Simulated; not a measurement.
System InAs (space group Fm-3m, No. 225); source of the atomic positions: the input geometry of an electronic-structure calculation (not necessarily at equilibrium); the starting structure was generated, so it need not be a known form of this composition.

```
In As
1.0
     5.68287    0.00000    0.00000
     0.00000    5.68287    0.00000
     0.00000    0.00000    5.68287
In As
4 4
Direct
  0.00000 0.00000 0.00000
  0.00000 0.50000 0.50000
  0.50000 0.00000 0.50000
  0.50000 0.50000 0.00000
  0.50000 0.00000 0.00000
  0.50000 0.50000 0.50000
  0.00000 0.00000 0.50000
  0.00000 0.50000 0.00000
```

Describe the stacking along [111], with columns A (0, 0), B (1/3, 2/3), C (2/3, 1/3) of the hexagonal mesh spanned by (a − b)/2 and (b − c)/2.

In(A) – As(C) – In(B) – As(A) – In(C) – As(B) (six layers in 9.84 Å).

As layers alone: CAB, the cubic close-packed type.

In: three octahedral sites in each hexagonal cell.

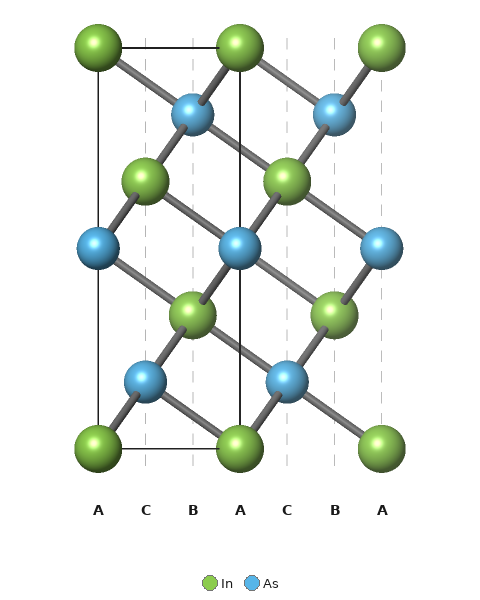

Projection along an edge of the hexagonal mesh, stacking direction [111] upwards. The dashed lines mark the three columns A (0, 0), B (1/3, 2/3) and C (2/3, 1/3). The box is the hexagonal cell of the face-centred cubic lattice. The sequence starts with the first layer at or above the cell's origin.

Run time: the HSE06 single point behind this (2 atoms in its input) took 11 s (wall time) on 4 threads of Arm Neoverse N1, with a peak memory of 0.77 GiB. Launch command: `dft run input.yaml --threads 4 --pin off --max-ram 3686MiB --backend cpu --events-out ev --progress --plain --runs-dir out`. The host was shared with other jobs. The program was a development build.
